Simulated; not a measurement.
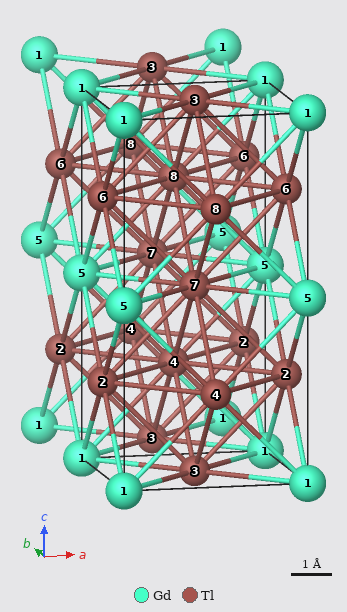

This is solid GdTl3 (built on the AuCu3 type). A ball-and-stick model of the cell of the calculation, repeated 1 × 2 × 1 with one cell outlined, seen slightly off an axis.

Method: DFT PBE+U, scalar-relativistic, plane waves, PAW. Settings: plane-wave cutoff 420 eV; k-point mesh 6 × 6 × 3; occupations gaussian; smearing width 0.05 eV; U Gd 6.0 eV; collinear spin.

The variant: The volume is changed by −2.0 %. The atoms are relaxed in that cell.

> What does the calculation give for the changed structure?

Energy change: +1.7 meV per atom. Pressure: 0.0 GPa before, 1.0 GPa after. The absolute magnetisation per cell goes from 14.94 to 14.92 μB (net moment 0.00 and 0.00 μB). The volume changes by −2.0 %, with a = b 4.805 → 4.773 Å (−0.7 %), c 9.611 → 9.546 Å (−0.7 %). No atom moves by more than 0.005 Å relative to the cell. Near-neighbour distances before and after: Tl–Tl 3.398 → 3.375 Å, Gd–Tl 3.398 → 3.375 Å. The space group stays Pm-3m (No. 221).

Of two timed runs behind this (PBE+U fixed-volume relaxation; inputs of 8 atoms), the shorter took 38 s of wall time and the longer 41 s, on 2 threads of Arm Neoverse V2. The hosts were shared, so the times are rough. The program was a development build.
